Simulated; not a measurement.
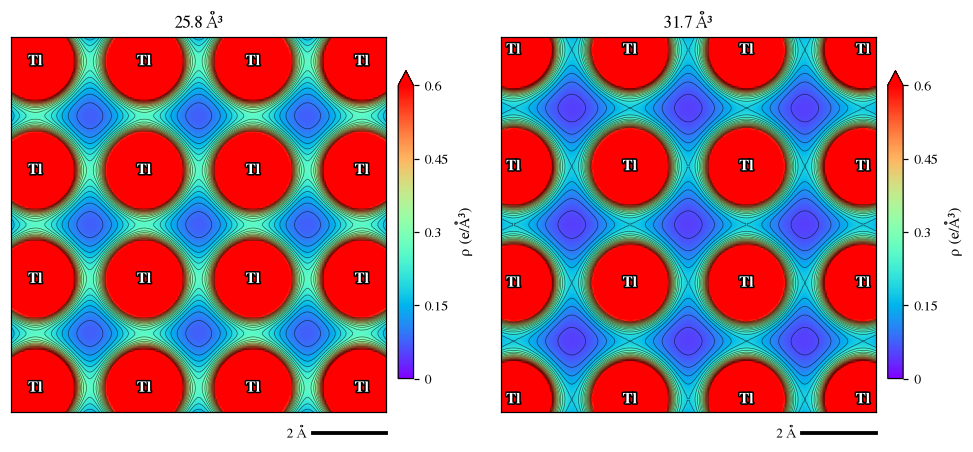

Tl. The valence charge density (pseudo) of cells scaled evenly to different volumes (given per atom above each panel), on the (001) plane of each (indices in the axes of the cell below), at one length scale and on one colour scale.

A generated structure, not necessarily the stable one; computed without spin polarisation.

Computed with DFT, LDA (PW92), plane waves (420 eV) with PAW, scalar-relativistic.

In a PAW calculation such maps are meaningful between the atoms, not at the nuclei.

The largest cell:

```xyz
1
Lattice="3.1644 0.0000 0.0000 0.0000 3.1644 0.0000 0.0000 0.0000 3.1644" Properties=species:S:1:pos:R:3 pbc="T T T"
Tl    0.0000    0.0000    0.0000
```

| volume (Å³/atom) | Tl–Tl contact in the plane (Å) | ρ at its midpoint (e/Å³) | pressure (GPa) | 
| --- | --- | --- | --- |
| 25.82 | 2.956 | 0.258 | 6.7 | 
| 30.51 | 3.125 | ? | ? | 
| 31.69 | 3.164 | 0.180 | −2.2 | 

Question: Estimate the missing row, and compare with the calculation.

Answer: Over the known rows ln ρ falls by 1.73 per Å of Tl–Tl distance (the line through the two), which gives 0.193 e/Å³ at 3.125 Å; the calculation gives 0.193 e/Å³. For the pressure, a straight line in volume between the neighbouring rows gives −0.4 GPa; the calculation gives −1.1, lower because pressure rises ever faster on compression.

Timing: 3 timed runs behind this needed 1.1 to 1.4 s of wall time each, on 2 threads (processor not recorded). The program was a development build.
